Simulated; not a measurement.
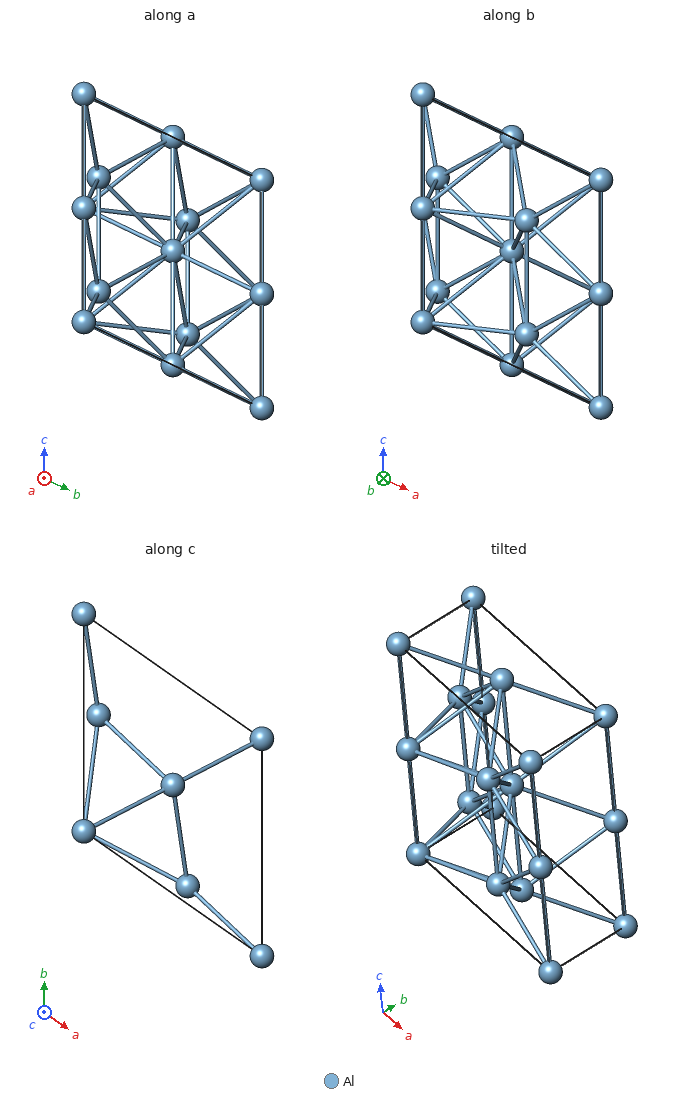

A ball-and-stick picture of a crystal structure, seen along the a axis, along the b axis, along the c axis and slightly off an axis. Atoms at the boundary of the unit cell (the box) are drawn once for each face, edge or corner they touch.

Lattice parameters: a = 5.484 Å, b = 5.489 Å, c = 5.749 Å, α = 104.69°, β = 104.33°, γ = 118.35°. Put a along x and b in the xy plane.

Put the structure into a POSCAR file, with free fractional coordinates to two decimals.

```
Al
1.0
     5.484    0.000    0.000
    -2.607    4.831    0.000
    -1.423   -2.424    5.014
Al
8
Direct
  0.00 0.00 0.00
  0.00 0.00 0.50
  0.58 0.08 0.17
  0.58 0.08 0.67
  0.08 0.58 0.67
  0.08 0.58 0.17
  0.50 0.50 0.50
  0.50 0.50 0.00
```

The structure was taken from a random cell made by a generator, so it need not be a real form of the element. Relaxation method: DFT PBE, scalar-relativistic, plane waves, PAW.

Time and hardware: the PBE cell relaxation behind this (8 atoms in its input) took 3.5 min (wall time) on one thread of Arm Neoverse V1, with a peak memory of 0.53 GiB. The host was shared, so the time is rough. The program was a development build.
